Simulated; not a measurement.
System: ScAs (space group Fm-3m).

How it was computed, with an electronic-structure code: plane-wave density functional theory, PAW datasets, Gaussian smearing 0.05 eV: equation of state, the given cell scaled in volume with shape and atoms relaxed at each volume (as far as symmetry leaves them free); third-order Birch-Murnaghan fit. All runs: no spin polarisation.

PAW set soft_2; k mesh 10×10×10.

Settings that differ: r2SCAN: wave cutoff 500 eV; PBE: wave cutoff 420 eV; V(given) differs: r2SCAN 20.52 Å³/atom, PBE 20.61 Å³/atom.

What does the calculation give for the energy above the given cell against V/V(given), with one curve for each functional? The cases: r2SCAN; PBE.

The fitted equilibrium volumes, smallest first, are r2SCAN 20.52, PBE 20.61 Å³/atom. The fitted bulk moduli, smallest first, are PBE 84.8, r2SCAN 90.9 GPa.

r2SCAN:
```tsv
V/V(given)	energy above the given cell (meV/atom)
0.96	9.91
0.98	2.40
1.00	0.00
1.02	2.25
1.04	8.77
1.07	25.72
```

PBE:
```tsv
V/V(given)	energy above the given cell (meV/atom)
0.945	18.16
0.960	9.38
0.980	2.29
1.000	0.00
1.020	2.08
1.040	8.13
1.070	23.90
1.100	46.65
```

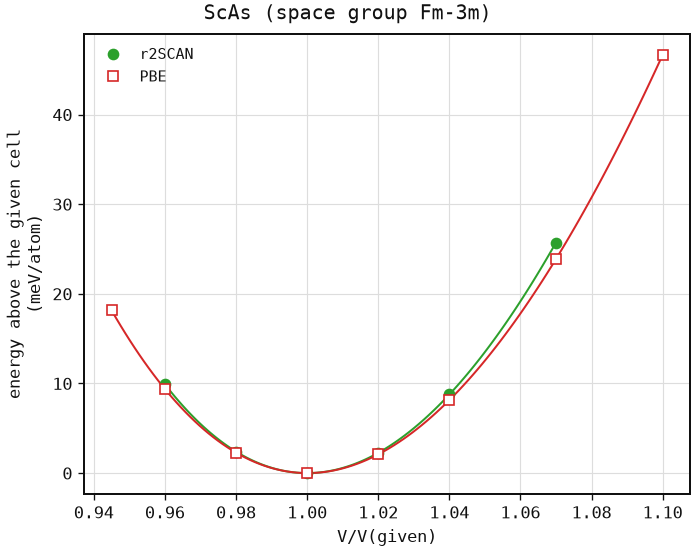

Wall time of the runs with 2 atoms in the input, where recorded: PBE single point (8 runs), 1 to 9.1 s each on 2 threads of Arm Neoverse V1; r2SCAN single point (6 runs), 4.5 to 19 s each on 2 threads (processor not recorded). The times give a sense of scale, and aren't a controlled comparison. Some hosts were shared with other jobs. The program was a development build.
